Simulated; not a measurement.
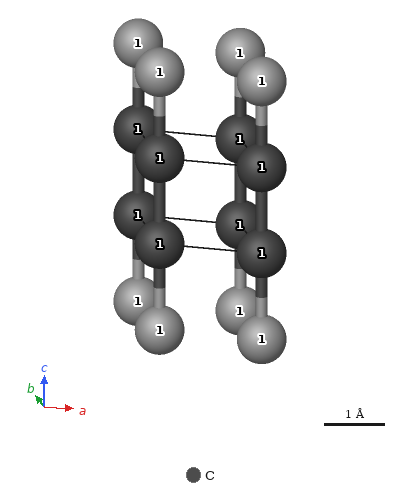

The input geometry (ball-and-stick view of the cell of the calculation, seen slightly off an axis; neighbours outside the cell are drawn fainter; atoms are numbered from 1 in the order of the input). Near neighbours in the crystal (not all of them lie inside the picture): C has 2 C at 1.50 Å.

**Run report: C, single-point calculation**

- system: C (P6/mmm, 1 atom in the cell)
- method: DFT, PBE, PAW with the program's default frozen-core files, scalar-relativistic, no spin polarisation

It belongs to a series of runs on one base structure; here: volume scaled by 0.75, PAW files. Figures and captions count atoms from 1; the log counts them from 0 in places.

The input
```yaml
crystal:
  lattice:
    - [1.8076123196, 0.0, 0.0]
    - [-0.9038061598, 1.565438189, 0.0]
    - [0.0, 0.0, 1.4992779272]
  atoms:
    - { symbol: C, position: [0.0, 0.0, 0.0] }
kpoints:
  mp_grid: { grid: [24, 24, 22] }
scf:
  occupations: { method: fermi_dirac, width: 0.1 }
hamiltonian:
  xc: pbe
  pseudopotentials: { kind: paw }
output:
  forces: true
  stress: true
  eigenvalues: true
  populations: true
  write_density: true
  write_potential: true
  elf: true
  volumetric_format: npy
```

Machine: 1 thread of Intel Xeon (Sapphire Rapids), 32 GiB of memory available, shared host.

Command:
```bash
dft run input.yaml --threads 1 --pin off --max-ram 2048MiB --backend cpu --events-out ev --progress --plain --runs-dir out
```

The program's output
```
Engine: dft, x86_64-unknown-linux-gnu
Pseudopotentials: kind: paw
Pseudopotential: C, paw, valence charge 4, recommended cutoff 420 eV (normal), C.paw
Functional definition: PBE
  parameter kappa = 0.804
  parameter beta = 0.06672455060314922
  exchange = pbe_x(kappa = kappa, mu = beta*pi^2/3)
  correlation = pbe_c(beta = beta)
Crystal: 1 atoms, lattice volume = 4.243 Å³
Basis set: ecut = 420 eV, 71 PW (Γ), exchange–correlation on 30×30×24 points (8 copies of the dense FFT grid, shifted against one another)
Bands: 6, of which v1, the nominal top of the filled ones, is band 2 counted from 1 (1 counted from 0)
Symmetry: 24 space group operations
Space group: P6/mmm (ITA 191), of the structure as read, at distance tolerance 1.6e-5 Å
k-points: 732 of 12672
Non-local potential: C, projectors of the file, l = 0: 2, l = 1: 2, l = 2: 1
PAW form: soft (Blöchl's): semilocal exchange-correlation on the pseudo side does not see the compensation charge
PAW one-centre angular grid: C, 110 points (default); XC on 64 Gauss nodes
Initial density: superposition of atomic densities (neutral atoms: chi_scale 0, normalization atom), corrected by the library's trained network
Initial wavefunctions: pseudopotential atomic-orbital guess
Functional: x = pbe(κ = 0.804, μ = 0.2195149727645171), c = pbe(β = 0.06672455060314922)
SCF iter   1: F=—  HF=-247.471028 eV  |F-HF|=—  |Δ(HF+E_count)|=         —  Δρ=1.36e-2  dr2=3.77e-3  ethr=1.77e-3  ⟨swp⟩=4.8  Hψ=33695  notcnv=0
preconditioner: auto → none  [metal: Δε(μ)=0.064 eV  Ē_g=30.054 eV  σ=0.100 eV  W_gap=0.16  n_scr=0 (ndim 8)  ℏωp=36.1 eV  f_vac=0.000  D(μ)=0.11/eV (n_scr^D=0)]
SCF iter   2: F=—  HF=-247.470485 eV  |F-HF|=—  |Δ(HF+E_count)|=   5.43e-4  Δρ=6.04e-3  dr2=6.99e-4  ethr=9.42e-5  ⟨swp⟩=1.0  Hψ=10248  notcnv=0
SCF iter   3: F=—  HF=-247.470493 eV  |F-HF|=—  |Δ(HF+E_count)|=   7.49e-6  Δρ=4.81e-4  dr2=2.32e-6  ethr=1.75e-5  ⟨swp⟩=2.0  Hψ=5713  notcnv=0
SCF iter   4: F=—  HF=-247.470495 eV  |F-HF|=—  |Δ(HF+E_count)|=   1.63e-6  Δρ=8.25e-5  dr2=1.51e-7  ethr=5.79e-8  ⟨swp⟩=2.0  Hψ=5750  notcnv=0
iter 5 did not close the SCF: its close was put off for the readings that it lacked (scf_convergence_deferred on its scf_iter line)
SCF iter   5: F=-247.470495 eV  HF=-247.470495 eV  |F-HF|=3.99e-10  |Δ(HF+E_count)|=   2.15e-8  Δρ=1.03e-5  dr2=2.35e-9  ethr=3.76e-9  ⟨swp⟩=1.9  Hψ=5466  notcnv=0
SCF iter   6: F=-247.470495 eV  HF=-247.470495 eV  |F-HF|=8.81e-13  |Δ(HF+E_count)|=  2.22e-10  Δρ=4.27e-7  dr2=3.26e-12  ethr=5.89e-11  ⟨swp⟩=3.3  Hψ=16266  notcnv=0
SCF 1 converged in 6 iterations: F = -247.470495 eV  dr2 = 3.26e-12
  greatest PAW one-centre occupation: 0.686 electrons in one spin orbital (limit 2), on the C atom at site 0 (counted from 0), in its partial waves of l = 0
SCF converged after 6 iterations
Free energy (F): -247.470495 eV
Harris-Foulkes:  -247.470495 eV  (|F-HF|=8.81e-13)
Internal energy: -247.466667 eV  (E = F + TS)
E sigma→0 (E₀):  -247.468581 eV
Entropy (-TS):   -0.003828 eV (-3.828 meV/atom)
Fermi energy:    20.604526 eV
--- Per-component energies (eV) ---
  E_band       = 39.408761
  E_kinetic    = 96.742976
  E_local      = -24.087790  (includes V_loc(G=0)·N_el)
  E_nonlocal   = 28.129320
  E_hartree    = 3.888633
  E_xc         = -50.416162
  E_vxc        = -62.788253  (∫ρ·V_xc dr)
  E_paw        = -99.005572  (= ΣΔE_a)
  E_vpaw       = -6.364770  (= ΣTr[D̂ρ^β])
  E_aug_tail   = 0.000006  (compensation charges beyond the density's cutoff)
  E_ewald      = -202.718079
  E_smearing   = -0.003828  (= −TS)
  E_closure    = 0.000000  (closes the sum)
  Σ components = -247.470495   (vs F -247.470495, Δ=0.00e0)
--- Forces (eV/Å), atoms counted from 1 ---
  atom   1  C      0.00000000     0.00000000     0.00000000
  max |Σ_I F_I| component: 5.14e-34 eV/Å
--- Stress (GPa, compression-positive) ---
      158.848103       0.000000       0.000000
       -0.000000     158.848103       0.000000
        0.000000       0.000000     158.856160
  P = ⅓ Tr σ = 158.8508 GPa (1588.508 kbar)
--- Band table (eV; the first three rows and the last of 732) ---
  k-point 0: bands = ["-6.1886", "30.7773", "30.7773", "38.5780", "52.3013", "55.3254"]
  k-point 1: bands = ["-6.0791", "30.8712", "30.8712", "37.4422", "53.3934", "55.4580"]
  k-point 2: bands = ["-5.7510", "31.1501", "31.1501", "34.7834", "55.7960", "55.8552"]
  k-point 731: bands = ["14.1284", "20.0780", "20.0780", "29.1127", "35.0110", "35.0110"]
--- Löwdin populations: 1 site ---
  site symbol       q [e]
     0      C      3.9799
  spilling = 0.005032 (of n_electrons = 4.000000)
```

File populations.tsv
```
# site	symbol	l	j	q
# orbitals = lowdin
# n_electrons = 4.000000
# spilling = 0.005032
0	C	0_2S	-	1.073584
0	C	1_2P	-	2.906287
```

File rho_z.tsv
```
# z_ang	rho[e/angstrom^3]
# format = dft-planar-average/11
# lattice	1.807612320	0.000000000	0.000000000
# lattice	-0.903806160	1.565438189	0.000000000
# lattice	0.000000000	0.000000000	1.499277927
# sites	1
# site	6	0.000000000	0.000000000	0.000000000
0.000000	1.141570e0
0.124940	1.121142e0
0.249880	1.056834e0
0.374819	9.538272e-1
0.499759	8.401455e-1
0.624699	7.535419e-1
0.749639	7.214932e-1
0.874579	7.535419e-1
0.999519	8.401455e-1
1.124458	9.538272e-1
1.249398	1.056834e0
1.374338	1.121142e0
```

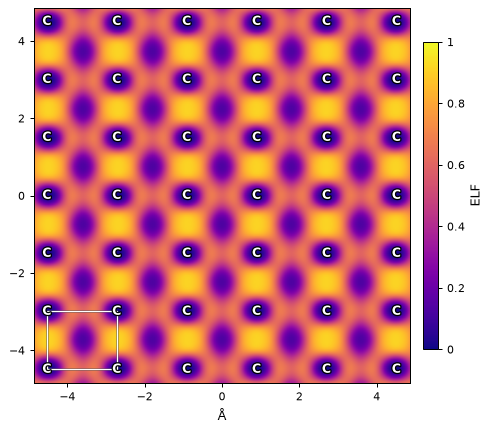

ELF on the (100) plane of the conventional cell. The section cuts through C sites. C–C (1.50 Å): the ELF peaks at about 0.90 between the atoms (a shared electron pair). The fields are those of the smooth PAW valence density.

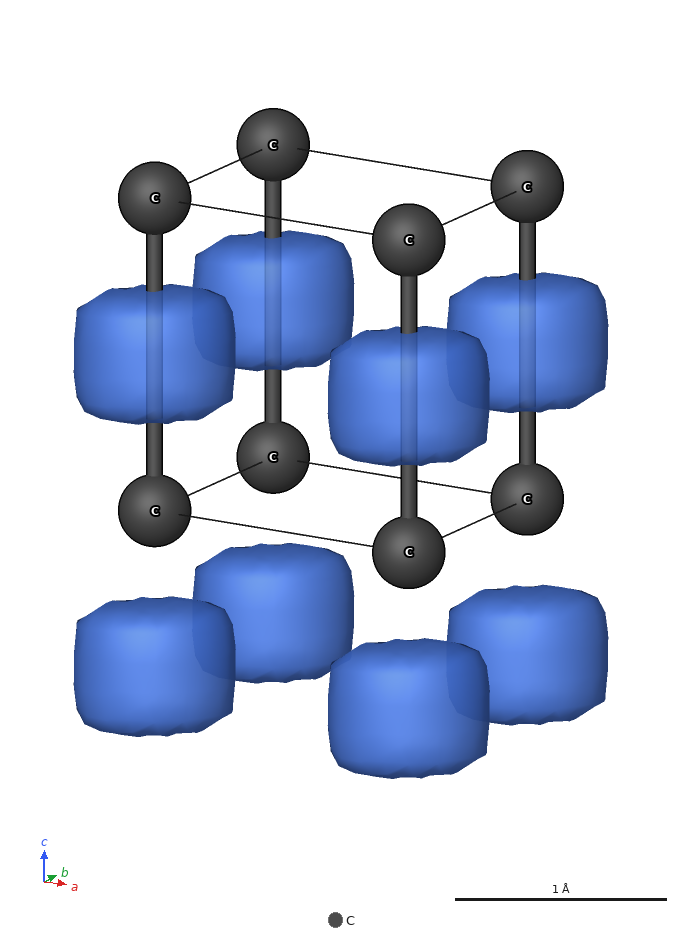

Isosurface of the electron localisation function at 0.75 (blue), seen slightly off an axis. Only the valence region is drawn (cores and ρ < 0.01 e/Å³ removed). Sticks mark near contacts. The outline is the cell set on symmetry axes.

Key numbers

```tsv
quantity	value
outcome	converged
space group (tolerance 0.01 Å)	P6/mmm (191)
electrons treated	4
free energy	−247.4705 eV
Fermi energy	20.605 eV
pressure	158.85 GPa
largest force (length of the vector)	under 0.001 eV/Å
wall time	2.5 s
peak memory	0.34 GiB
```

The cell is under a pressure of 159 GPa at this level, so it is not at its volume of zero pressure.
